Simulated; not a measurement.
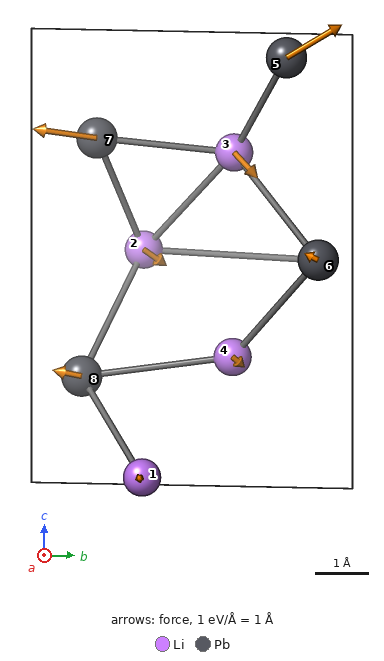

Starting geometry of a crystal of LiPb (a generated structure, set up in P1) (coarse preliminary run) with the computed forces as orange arrows. A ball-and-stick model of the cell of the calculation, seen along the a axis.

All numbers below come from an electronic-structure code, DFT PBE, scalar-relativistic, plane waves, PAW.

The input:
```yaml
crystal:
  lattice:
    - [-3.794262694, 0.0361696259, -0.0255590014]
    - [-0.0410539272, 0.0594145923, -6.0980034081]
    - [0.0839140561, -8.6188257708, 0.0858169336]
  atoms:
    - { symbol: Li, position: [-0.0097081352, 0.3444939828, 0.0155754783] }
    - { symbol: Li, position: [0.0316244768, 0.3498946234, 0.5177058943] }
    - { symbol: Li, position: [0.4731004508, 0.631193132, 0.7356139255] }
    - { symbol: Li, position: [0.5564273338, 0.6263691418, 0.2848369017] }
    - { symbol: Pb, position: [-0.0155027795, 0.7942391535, -0.0535919801] }
    - { symbol: Pb, position: [0.0070616126, 0.893245237, 0.5019829817] }
    - { symbol: Pb, position: [0.4692745657, 0.203995473, 0.76159462] }
    - { symbol: Pb, position: [0.487722475, 0.1565692565, 0.2362821785] }
basis:
  ecutwfc: 420
kpoints:
  mp_grid: { grid: [6, 4, 4] }
hamiltonian:
  xc: pbe
scf:
  occupations: { method: gaussian, width: 0.2 }
  lower_state_search: "off"
output:
  forces: true
  stress: true
  eigenvalues: true
relax:
  adjacent_minimum: "off"
  f_tol: 0.025
  max_steps: 60
  cell: { stress_tol: 0.25 }
```

Run as
```bash
dft run input.yaml --threads 1 --pin off --max-ram 3072MiB --backend cpu --events-out ev --progress --plain --runs-dir out
```

Is this structure relaxed? If not, where do the atoms go?

It isn't relaxed: the largest force vector, on Pb7, is 1.27 eV/Å. The final displacements follow the starting forces only in part (cosine between the two patterns 0.75). The energy falls by 105 meV per atom in 4 accepted moves (5 points after the start). Largest force component: 1.2 eV/Å at the start, 0.0078 eV/Å at the end. Pressure: −0.46 GPa at the start and −0.11 GPa at the end. At 1 point the geometry stayed and the basis and grid were re-selected for the new cell (energy shift of 0.1 meV per atom at most each time). The largest move relative to the cell is that of Pb5, 0.60 Å roughly along [0 1 1]. Largest moves by element: Pb 0.60 Å, Li 0.37 Å. The volume changes by −2.8 %, with a 3.795 → 3.834 Å (+1.0 %), b 6.098 → 5.928 Å (−2.8 %), c 8.620 → 8.530 Å (−1.0 %), α 91.1° → 90.0°, β 91.1° → 90.1°, γ 89.2° → 89.9°. Among the contacts that change: Li4–Pb5 3.752 → 3.157 Å, Li3–Pb7 3.496 → 2.990 Å, Pb5–Pb8 3.812 → 3.322 Å, Li1–Pb5 3.397 → 2.991 Å. Bond angles that change, for instance: Li1–Pb5–Pb7 142.9° → 120.5°, Li1–Pb5–Li1 157.7° → 179.9°, Pb5–Li1–Pb5 157.7° → 179.9°. The space group (tolerance 0.01 Å) goes from P1 (No. 1) to Pmmn (No. 59).

Run time: the PBE cell relaxation behind this (8 atoms in its input) took 2.2 min of wall time on one thread of Intel Xeon 6975P-C (Granite Rapids), with a peak memory of 0.64 GiB. The host was shared, and the program was a development build.
